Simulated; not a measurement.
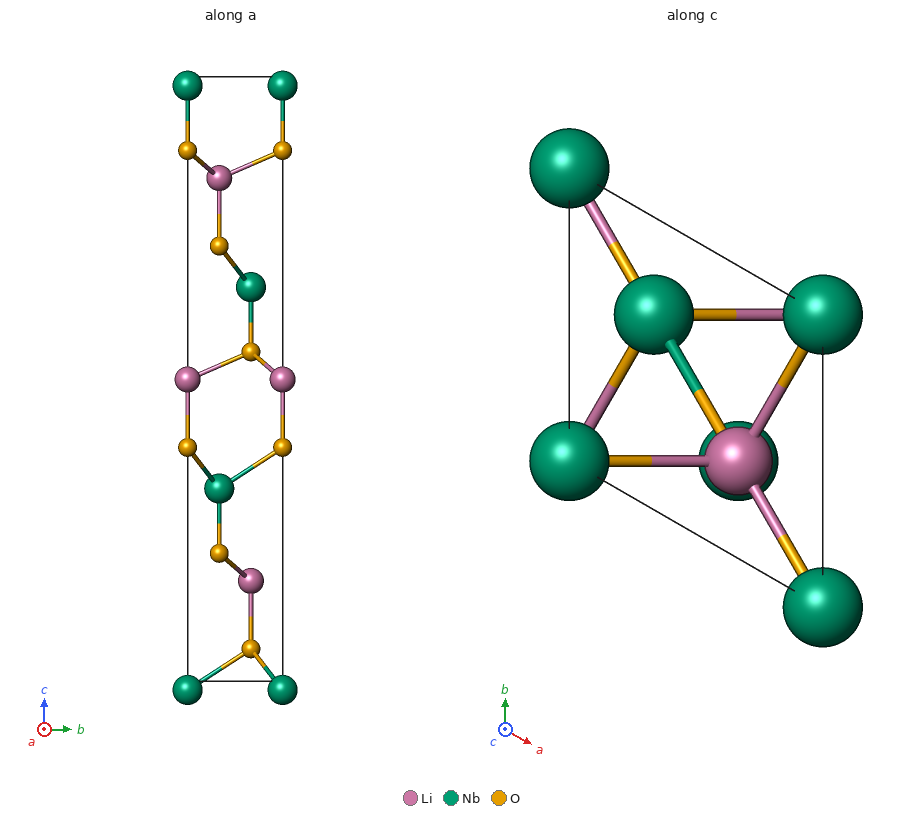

Drawn in the ball-and-stick manner and seen along the a axis and along the c axis. The conventional unit cell is drawn as a box.

LiNbO2, space group R3m (No. 160), a = 3.08 Å, b = 3.08 Å, c = 16.96 Å, α = 90.00°, β = 90.00°, γ = 120.00°.

Computational set-up: DFT, r2SCAN+rVV10, plane waves, PAW, plane-wave cutoff 500 eV, k-points about 0.24 Å⁻¹ apart, Fermi-Dirac smearing of 0.03 eV, no spin polarisation.

**How large a gap does the method give, if there is one?**

A semiconductor at this level, with a gap of 0.97 eV, indirect; the smallest direct gap is 1.10 eV.

**State the hydrostatic pressure.**

The computed pressure is 0.0 GPa, close to zero.

The model was built from a structure type filled with these elements by a generator (whether the compound takes this form wasn't checked). Earlier steps of the study may have refined or changed the cell and positions. It went into a calculation with the program.

Timing: the r2SCAN+rVV10 single point behind this (4 atoms in its input) needed 20 s on 2 threads of Intel Xeon Platinum 8259CL (Skylake/Cascade Lake), with a peak memory of 0.68 GiB. The host was shared with other jobs. The program was a development build.
